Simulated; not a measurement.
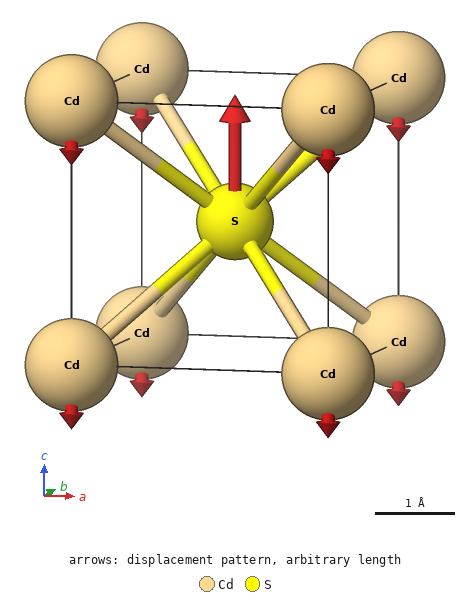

One vibrational mode of crystalline CdS (a generated structure) at a fixed volume at the zone centre. Displacements are drawn as red arrows; their common scale and sign are arbitrary. A ball-and-stick model of the cell of the calculation, seen slightly off an axis.

Method: DFT r2SCAN+D3(BJ), scalar-relativistic, plane waves, PAW. Set-up: plane-wave cutoff 500 eV; k-point mesh 12 × 12 × 12; occupations fermi dirac; smearing width 0.15 eV; no spin polarisation.

The frequencies depend somewhat on the k-mesh and the smearing.

> What mode is this, and where does it lie in the spectrum?

This is the T₁u mode (triply degenerate; one member of the set is drawn) at 44i cm⁻¹, the only optical level, infrared-active by symmetry. The S sublattice moves against the Cd sublattice, along c; the kinetic energy is shared as S 78 %, Cd 22 %. In this calculation the crystal has no gap, so free carriers would screen its infrared response. The frequency is imaginary, so the structure is unstable against this distortion. Freezing in the drawn pattern lowers the space group from Pm-3m to P4mm (No. 99).

Cost: the r2SCAN+D3(BJ) phonon run behind this took 68 s on one thread of Intel Xeon 6975P-C (Granite Rapids), with a peak memory of 1.1 GiB. Command: `dft run input.yaml --threads 1 --pin off --max-ram 2560MiB --backend cpu --events-out ev --progress --plain --runs-dir out`. The host was shared, so the time is rough. The program was a development build.
